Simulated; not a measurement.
**Ta4N3: density, localisation and related maps**

Input

```
crystal:
  lattice:
    - [0.0, 4.41, 4.41]
    - [4.41, 0.0, 4.41]
    - [4.41, 4.41, 0.0]
  atoms:
    - { symbol: Ta, position: [0.0, 0.0, 0.0] }
    - { symbol: Ta, position: [0.0, 0.0, 0.5] }
    - { symbol: Ta, position: [0.0, 0.5, 0.0] }
    - { symbol: Ta, position: [0.0, 0.5, 0.5] }
    - { symbol: Ta, position: [0.5, 0.0, 0.0] }
    - { symbol: Ta, position: [0.5, 0.0, 0.5] }
    - { symbol: Ta, position: [0.5, 0.5, 0.0] }
    - { symbol: Ta, position: [0.5, 0.5, 0.5] }
    - { symbol: "N", position: [0.25, 0.25, 0.75] }
    - { symbol: "N", position: [0.25, 0.75, 0.25] }
    - { symbol: "N", position: [0.25, 0.75, 0.75] }
    - { symbol: "N", position: [0.75, 0.25, 0.25] }
    - { symbol: "N", position: [0.75, 0.25, 0.75] }
    - { symbol: "N", position: [0.75, 0.75, 0.25] }
scf:
  occupations: { method: gaussian, width: 0.2 }
output:
  forces: true
  stress: true
  eigenvalues: true
  write_density: true
  write_potential: true
  elf: true
  volumetric_format: npy
kpoints:
  mp_grid: { grid: [12, 12, 12] }
hamiltonian:
  xc: pbesol
relax:
  f_tol: 0.003
  max_steps: 60
  cell: { stress_tol: 0.05 }
```

Command:

```sh
dft run input.yaml --threads 8 --pin off --max-ram 24576MiB --backend cpu --events-out ev --progress --plain --runs-dir out
```

The fields are those of the run's last geometry, not of the input's.

Space group Pm-3m; a generated structure, not necessarily the stable one.

These are results of DFT PBEsol, scalar-relativistic, plane waves, PAW, not measurements.

The density is the valence pseudo-density of a PAW calculation; it isn't the true density close to the nuclei.

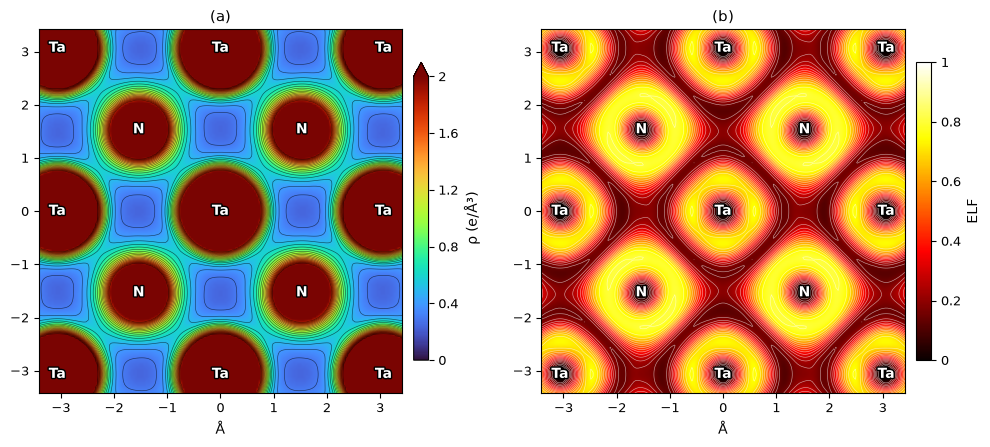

Figure 1. (a) valence pseudo-density; (b) ELF on the (011) plane of the calculation cell.

What does the map show?

The section cuts through Ta and N sites. Ta–N (2.17 Å): the density is about 0.59 e/Å³ at the midpoint; the ELF peaks at about 0.80 in the valence shell of N, 0.7 Å from its nucleus, and is about 0.15 at the midpoint: no localised pair shows between them. Ta–Ta (3.07 Å): the density is about 0.24 e/Å³ at the midpoint; the ELF is about 0.20 at the midpoint: no localised pair shows between them. Between the atoms the lowest density in this plane is 0.24 e/Å³. The features right at Ta lie inside the PAW spheres, where the map follows smoothed inner orbitals and isn't to be read closely.

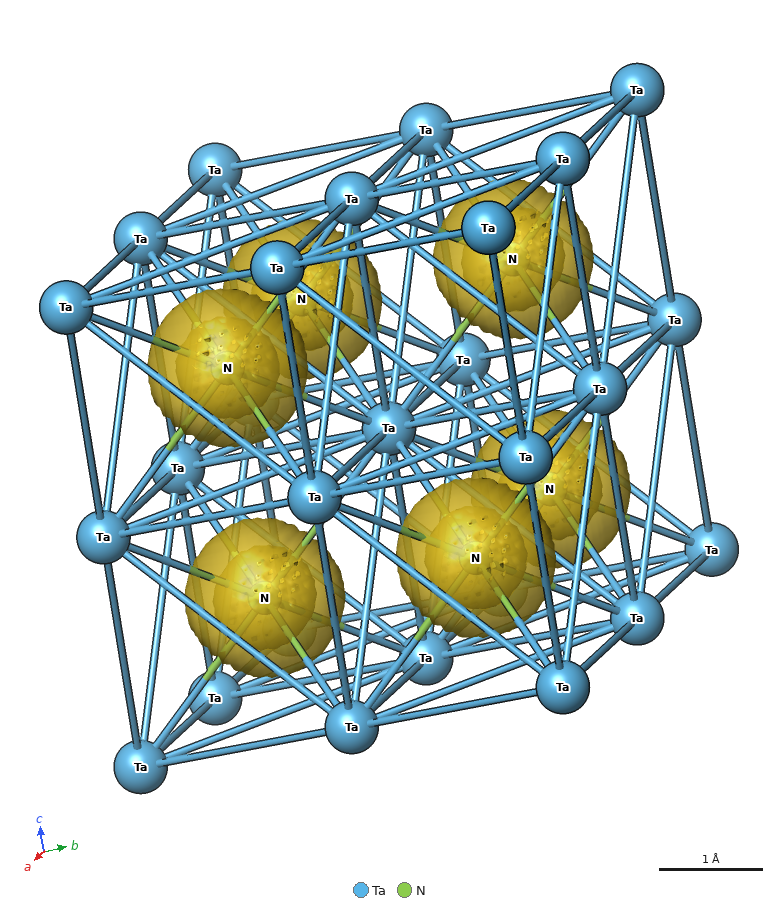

Figure 2. Isosurface of the ELF at 0.75 (yellow), seen slightly off an axis. Only the valence region is drawn (cores and ρ < 0.01 e/Å³ removed). Sticks mark near contacts.

Describe the localisation domains.

At this value the surface marks out six regions wrapped around N (the valence shell of each), counted in one cell of 14 atoms. Regions shared between cells count once.

Metal or insulator at this level of theory?

It has no gap at the Fermi level in this calculation; for some compounds with open d or f shells that is a failure of the functional, or of the magnetic order tried, and not a property.

Timing: the PBEsol cell relaxation behind this (14 atoms in its input) took 77 s (wall time) on 8 threads of Intel Xeon Platinum 8259CL (Skylake/Cascade Lake), with a peak memory of 1.5 GiB. The host was shared, so the time is rough. The program was a development build.
